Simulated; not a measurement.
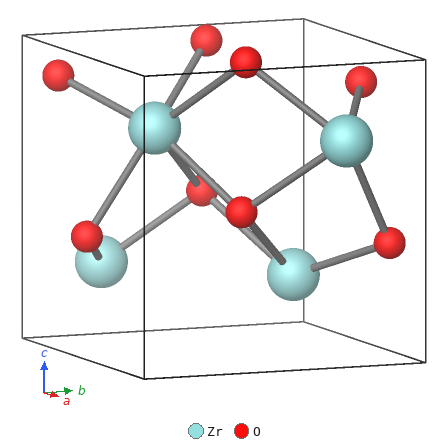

System: ZrO₂, space group Pca2_1 (No. 29) (cell built by us, not taken from a database). The picture shows the conventional cell.

The given structure:
```xyz
12
Lattice="5.2567 0.0000 0.0000 0.0000 5.0501 0.0000 0.0000 0.0000 5.0705" Properties=species:S:1:pos:R:3 pbc="T T T"
Zr    0.1648    1.3495    1.2288
Zr    2.4635    1.3495    3.7641
Zr    2.7932    3.7006    1.2288
Zr    5.0919    3.7006    3.7641
O     1.9300    0.3537    1.9318
O     0.6983    0.3537    4.4671
O     3.8482    2.3322    2.4828
O     4.0369    2.3322    5.0180
O     1.4086    2.7179    5.0180
O     1.2198    2.7179    2.4828
O     4.5584    4.6964    1.9318
O     3.3267    4.6964    4.4671
```

Method: perturbation theory at the zone centre of a relaxed insulator, optical modes (intensities summed over a level), dielectric tensors and Born charges, a negative frequency is imaginary, spin-unpolarised plane waves. Level: PBEsol.

periodic directions 3; potentials PAW; wave cutoff 420 eV; k mesh 4×4×4.

Predict the infrared spectrum of the zone-centre phonons.

The strongest infrared line is at 388.6 cm⁻¹, followed by 321.7 (94 % of it), 387.1 (89 % of it) and 442.5 (66 % of it).

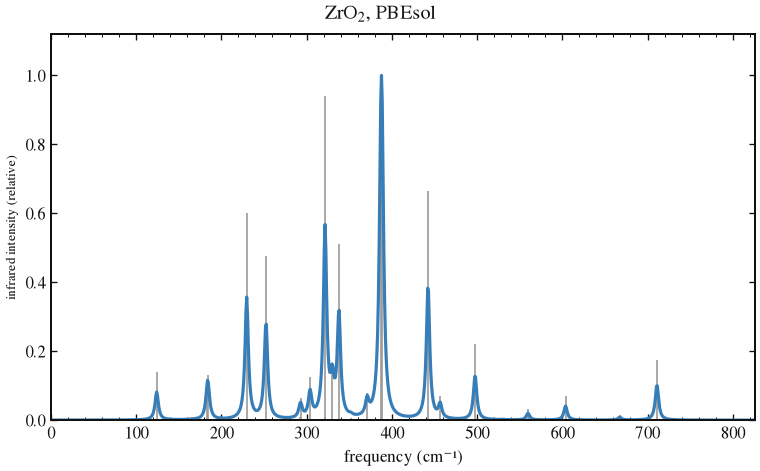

Lines are broadened by Lorentzians of 4.7 cm⁻¹ full width; the spectrum is scaled to its strongest line. These are zero-field (TO) frequencies; inactive modes don't show.

Note: empty bands loosely converged; reference bands not vouched for.

Time and hardware: the PBEsol phonon run behind this needed 65 s of wall time on one NVIDIA H100 GPU, with 2 threads of AMD EPYC 7R13 (Zen 3). The host was shared with other jobs. The program was a development build.
